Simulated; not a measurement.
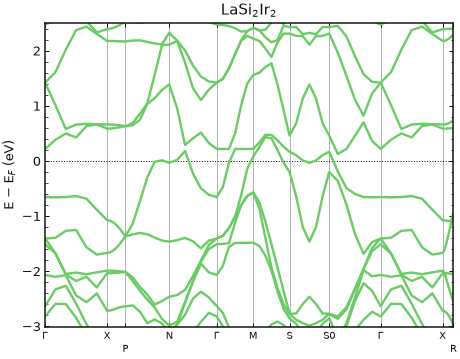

Describe the figure.

Band structure of LaSi$_{2}$Ir$_{2}$, space group I4/mmm (No. 139), 5 atoms in the cell, a structure borrowed from another compound. DFT with r2SCAN, PAW plane waves, no spin polarisation, 9×9×9 k mesh, Gaussian smearing of 0.091 eV. Energies are counted from the Fermi level. The path runs straight from each named point to the next. The path has few k points, so lines between them are rough.

A metal: bands cross the Fermi level along this path. At S the nearest levels lie 0.20 eV below and 0.17 eV above the Fermi level.

The structure was built from a prototype or by substitution, so it need not be a known phase. The atoms aren't at rest in this cell (largest force 0.8 eV/Å), so the relaxed material can differ. The cell is at −9 GPa in this functional. Spin-orbit coupling is left out, which matters for Ir.

Run time: the run behind this (5 atoms in its input) took 53 s (wall time) on one thread (processor not recorded). The program was a development build.
